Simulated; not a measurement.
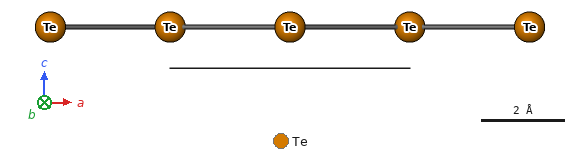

This is the input geometry for a relaxation of a free-standing layer of Te (a generated structure, set up in P6/mmm) (coarse preliminary run). The picture is a ball-and-stick view of the cell of the calculation, outlined in the plane, without the vacuum, seen along the b axis.

All numbers below come from DFT PBE, scalar-relativistic, plane waves, PAW.

Input
```yaml
crystal:
  lattice:
    - [6.737872, 0.0, 0.0]
    - [-3.368936, 5.835168, 0.0]
    - [0.0, 0.0, 14.0]
  atoms:
    - { symbol: Te, position: [0.5, 0.0, 0.5] }
    - { symbol: Te, position: [0.0, 0.5, 0.5] }
    - { symbol: Te, position: [0.5, 0.5, 0.5] }
  periodic: [true, true, false]
basis:
  ecutwfc: 420
kpoints:
  mp_grid: { grid: [3, 3, 1] }
hamiltonian:
  xc: pbe
scf:
  occupations: { method: gaussian, width: 0.1 }
  lower_state_search: "off"
output:
  forces: true
  stress: true
  eigenvalues: true
relax:
  adjacent_minimum: "off"
  f_tol: 0.04
  max_steps: 70
  cell: { stress_2d_tol: 0.16 }
```

Command:
```bash
dft run input.yaml --threads 1 --pin off --max-ram 2048MiB --backend cpu --events-out ev --progress --plain --runs-dir out
```

> Where does the relaxation end?

The energy falls by 1.145 eV per cell of the calculation in 4 accepted moves (5 points after the start). All forces vanish by symmetry, so only the cell relaxes. At 1 point the geometry stayed and the basis and grid were re-selected for the new cell (energy shift of 2.4 meV per cell of the calculation at most each time). No atom moves by more than 0.005 Å relative to the cell and the layer's centre. In the plane the drawn cell goes a 6.738 → 5.942 Å (−11.8 %), b 6.738 → 5.942 Å (−11.8 %). Near-neighbour distances that change, for instance: Te1–Te2 3.369 → 2.971 Å. The program noted that it reset the height of the cell. The run took 39 s on 1 thread of AMD EPYC 7R43 64-Core Processor (Zen 3), with other jobs on the host, peak memory 0.85 GiB.

Final geometry:

```xyz
3
Lattice="5.9417 0.0000 0.0000 -2.9708 5.1456 0.0000 0.0000 0.0000 23.8000" Properties=species:S:1:pos:R:3 pbc="T T T"
Te    0.0000    5.1456    7.0000
Te   -1.4854    2.5728    7.0000
Te    1.4854    2.5728    7.0000
```

The end point in the same view:

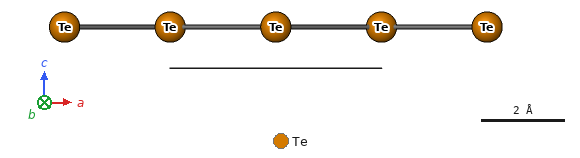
